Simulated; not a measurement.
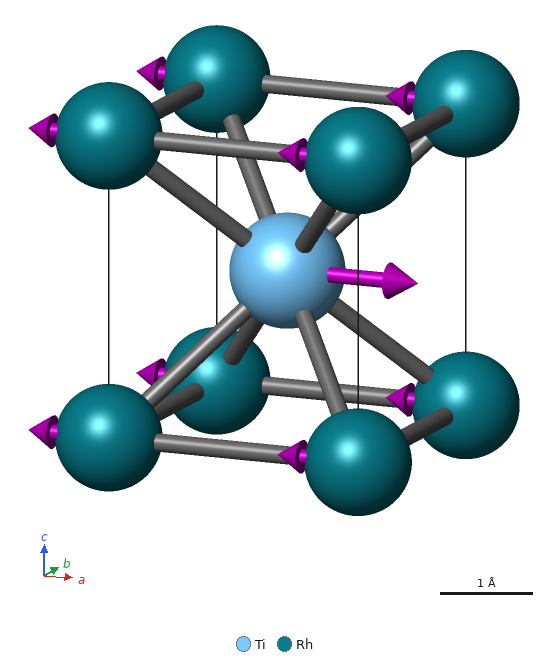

Lattice vibrations of crystalline TiRh (a generated structure), space group P4/mmm (No. 123), at the zone centre. The optical levels lie at 173 (×2), 187 cm⁻¹. One mode is drawn. Displacements are drawn as purple arrows; their common scale and sign are arbitrary. Style: ball-and-stick. Shown: the cell of the calculation, slightly off an axis.

Method: DFT PBE, scalar-relativistic, plane waves, PAW. Set-up: plane-wave cutoff 420 eV; k-point mesh 18 × 18 × 16; occupations fermi dirac; smearing width 0.15 eV; no spin polarisation.

The frequencies depend somewhat on the k-mesh and the smearing.

### To which level does it belong?

The level at 173 cm⁻¹. This is the E_u mode (doubly degenerate; one member of the set is drawn), the lowest optical level, infrared-active by symmetry. The Ti sublattice moves against the Rh sublattice, along a; the kinetic energy is shared as Ti 68 %, Rh 32 %. The crystal is a metal, so free carriers screen the infrared response.

Cost: the PBE phonon run behind this took 7.4 min of wall time on one thread of Intel Xeon at 2.5 GHz (Skylake/Cascade Lake), with a peak memory of 1.7 GiB. The host was shared, so the time is rough. The program was a development build.
